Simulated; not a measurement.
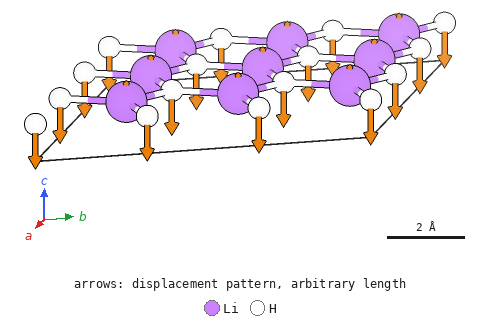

The lowest optical mode of a free-standing layer of LiH (a generated structure), space group P-6m2 (No. 187), at the zone centre. Displacements are drawn as orange arrows; their common scale and sign are arbitrary. A ball-and-stick model of the 3 × 3 repeat of the cell, outlined in the plane, without the vacuum, seen slightly off an axis.

Theory: DFT PBE, scalar-relativistic, plane waves, PAW.

Input file:
```yaml
crystal:
  lattice:
    - [3.0782453296, -3.418e-07, 0.0]
    - [-1.5391223688, 2.6658388255, 0.0]
    - [0.0, 0.0, 25.327189]
  atoms:
    - { symbol: Li, position: [0.3333333333, 0.6666666667, 0.2961244534] }
    - { symbol: H, position: [0.0, 0.0, 0.2961244534] }
  periodic: [true, true, false]
basis:
  ecutwfc: 420
kpoints:
  mp_grid: { grid: [12, 12, 1] }
hamiltonian:
  xc: pbe
scf:
  occupations: { method: fixed }
output:
  eigenvalues: true
phonons:
  method: dfpt
  eigenvectors: true
  qmesh: [3, 3, 1]
  temperatures: { t_max: 1000, t_step: 100 }
  qpath:
    path:
      - [[0.0, 0.0, 0.0], [0.5, 0.0, 0.0], [0.33333333, 0.33333333, 0.0], [0.0, 0.0, 0.0], [0.0, 0.0, 0.5], [0.5, 0.0, 0.5], [0.33333333, 0.33333333, 0.5], [0.0, 0.0, 0.5]]
      - [[0.5, 0.0, 0.5], [0.5, 0.0, 0.0]]
      - [[0.33333333, 0.33333333, 0.5], [0.33333333, 0.33333333, 0.0]]
    npoints: 8
```

Command:
```bash
dft run input.yaml --threads 1 --pin off --max-ram 2048MiB --backend cpu --events-out ev --progress --plain --runs-dir out
```

Frequencies are those without the non-analytic (LO–TO) term.

Question: Is the structure stable against all modes at this point?

Answer: Yes: this softest mode has a real frequency, and so have all others here. That speaks for this wave vector alone: the rest of the zone isn't judged here. This is the A₂″ mode at 22.3 THz, the lowest optical level, infrared-active by symmetry. The H sublattice moves against the Li sublattice, along c of the drawn cell; the H–Li bond lengths don't change to first order, so for these it is a bending, tilting or sliding motion; the kinetic energy is shared as H 87 %, Li 13 %.

Timing: the PBE phonon run behind this took 66 s of wall time on one thread of Arm Neoverse V1, with a peak memory of 0.56 GiB. The host was shared, so the time is rough. The program was a development build.
